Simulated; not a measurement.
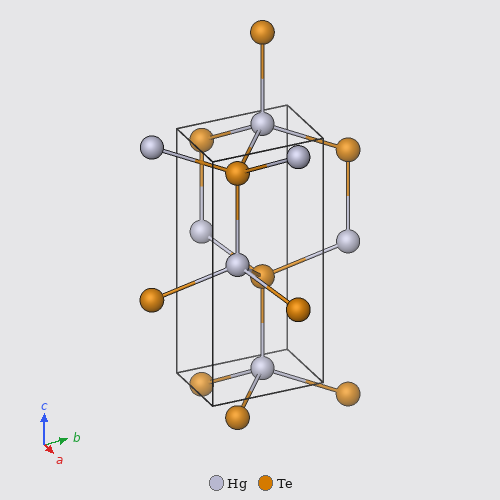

The compound is HgTe (space group P6_3mc, No. 186), taken as the input geometry of an electronic-structure calculation (not necessarily at equilibrium); the starting structure was generated, so it need not be a known form of this composition.

Bonds are taken as Hg–Te below 3.3 Å; no other contact counts. Simplification: prune 0- and 1-connected atoms, fold 2-connected ones into links.

What kind of net remains, and which atoms are its nodes?

A uninodal 4-connected, three-periodic net: Hg and Te are 4-connected nodes.

Name the underlying net.

It is the lon net, known from lonsdaleite, wurtzite and tridymite.

Is the net interpenetrated?

It is a single net, without interpenetration.

How many nodes does the smallest cycle have?

Six.

The simplified net, drawn on the atoms' positions. Nodes are coloured by element. Edges to nodes outside the piece are drawn as stubs.

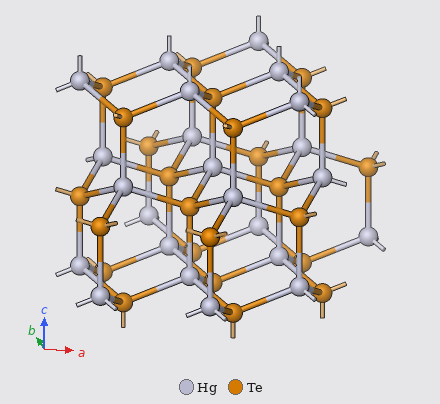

Time and hardware: the calculation behind this (4 atoms in its input) took 9.6 min of wall time on one thread (processor not recorded). The program was a development build.
